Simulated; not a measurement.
System: Te, space group P6_3/mmc (No. 194).

Structure:
```
CELL_PARAMETERS angstrom
4.23830 0.00000 0.00000
-2.11915 3.67048 0.00000
0.00000 0.00000 8.33178
ATOMIC_POSITIONS crystal
Te 0.00000 0.00000 0.00000
Te 0.00000 0.00000 0.50000
Te 0.33333 0.66667 0.25000
Te 0.66667 0.33333 0.75000
```

One of the inputs:
```
crystal:
  lattice:
    - [4.1810211601, 0.0, 0.0]
    - [-2.09051058, 3.6208705385, 0.0]
    - [0.0, 0.0, 8.2191740886]
  atoms:
    - { symbol: Te, position: [0.0, 1.0, 0.0] }
    - { symbol: Te, position: [0.0, 1.0, 0.5] }
    - { symbol: Te, position: [0.3333333333, 0.6666666667, 0.25] }
    - { symbol: Te, position: [0.6666666667, 0.3333333333, 0.75] }
hamiltonian:
  xc: pbe
  pseudopotentials:
    kind: paw
    paw:
      Te: "pseudopotentials/Te.paw"
basis:
  ecutwfc: 420
  fft_grid_basis: typed
kpoints:
  mp_grid: { grid: [10, 10, 5], shift: [0, 0, 0] }
magnetization:
  spin_polarized: false
scf:
  occupations: { method: fermi_dirac, width: 0.1 }
  lower_state_search: "off"
output:
  stress: true
```

Method: plane-wave DFT, scalar-relativistic PAW made under PBE with cores redone for the functional, no dispersion; the given relaxed cell is scaled uniformly, energy at zero smearing counts from the unscaled cell, pressure at the given Fermi-Dirac smearing is positive in compression. Level: PBE, no spin polarisation.

- wave cutoff: 420 eV
- smearing width: 0.1 eV
- k mesh: 10×10×5

V(given) is 32.40 Å³/atom.

Predict the energy change per atom and pressure against V/V(given). The V/V(given) takes the values 0.88, 0.92, 0.96, 1.00, 1.04, 1.08, 1.12.

A third-order Birch–Murnaghan fit gives V0 = 32.41 Å³/atom, B0 = 48.4 GPa and B′ = 4.6. The energy change per atom is 89.87 meV at V/V(given) 0.88 and 56.84 meV at 1.12; the lowest computed point is at V/V(given) 1.00 (0.00 meV), in a single well. The pressure falls from 8.35 GPa at V/V(given) 0.88 to −4.17 GPa at 1.12, and changes sign near 1.00.

| V/V(given) | energy change per atom (meV) | pressure (GPa) |
| --- | --- | --- |
| 0.88 | 89.87 | 8.35 |
| 0.92 | 36.90 | 4.95 |
| 0.96 | 8.59 | 2.22 |
| 1.00 | 0.00 | 0.04 |
| 1.04 | 7.20 | −1.70 |
| 1.08 | 27.01 | −3.08 |
| 1.12 | 56.84 | −4.17 |

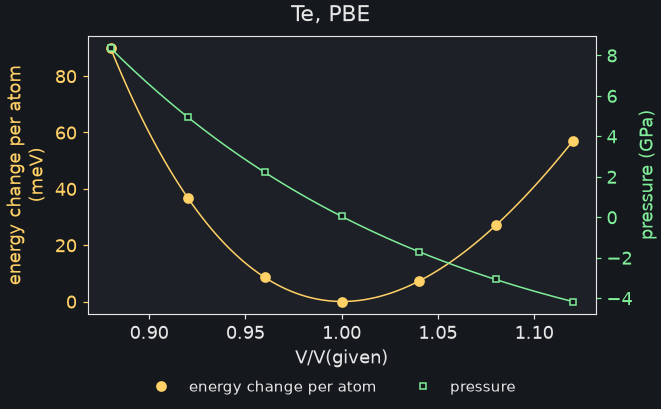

Cost: 7 timed runs behind this (PBE equation of state; inputs of 4 atoms) needed 10 to 16 s of wall time each (median 13 s), on one thread (processor not recorded). The program was a development build.
